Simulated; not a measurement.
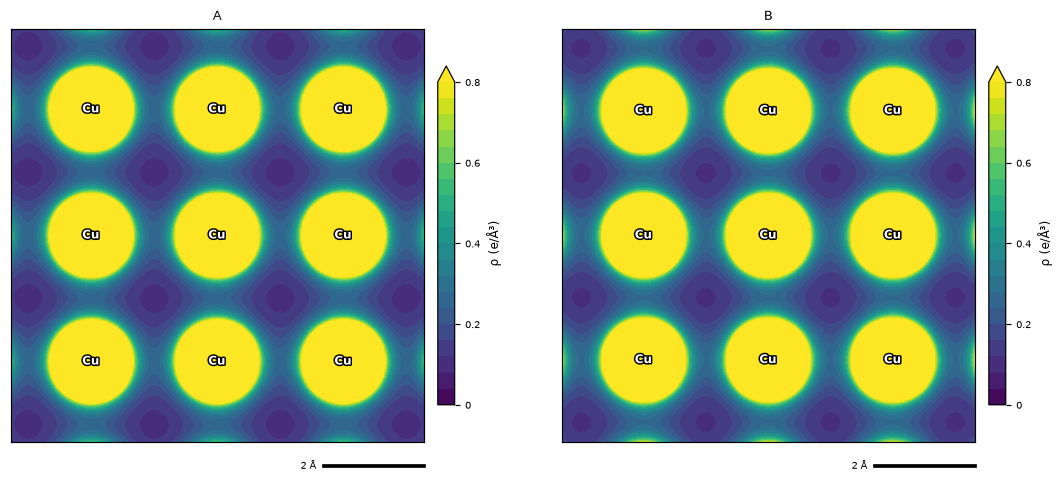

Cu. The valence pseudo-density of two cells that differ in size, on the (001) plane of each (indices in the axes of the calculation cell), at one length scale and on one colour scale: A has 16.1 Å³ an atom and B 15.5.

Theory: DFT, revPBE, plane waves (420 eV) with PAW, scalar-relativistic.

In a PAW calculation such maps are meaningful between the atoms, not at the nuclei.

The larger cell:

```
CELL_PARAMETERS angstrom
2.52354 0.00000 0.00000
0.00000 2.52354 0.00000
0.00000 0.00000 2.52354
ATOMIC_POSITIONS crystal
Cu 0.00000 0.00000 0.00000
```

The smaller cell: a = 2.493 Å, b = 2.493 Å, c = 2.493 Å, α = 90.00°, β = 90.00°, γ = 90.00°.

Q: What does the compression do to the bonding and the properties?

A: From the larger cell to the smaller, the shortest Cu–Cu contact goes from 2.52 to 2.49 Å, and the density at its midpoint from 0.26 to 0.27 e/Å³; the pressure goes from −8 to −6 GPa.

Timing: of two timed runs behind this (revPBE equation of state), the shorter needed 1.3 s of wall time and the longer 1.4 s, on 2 threads (processor not recorded). The program was a development build.
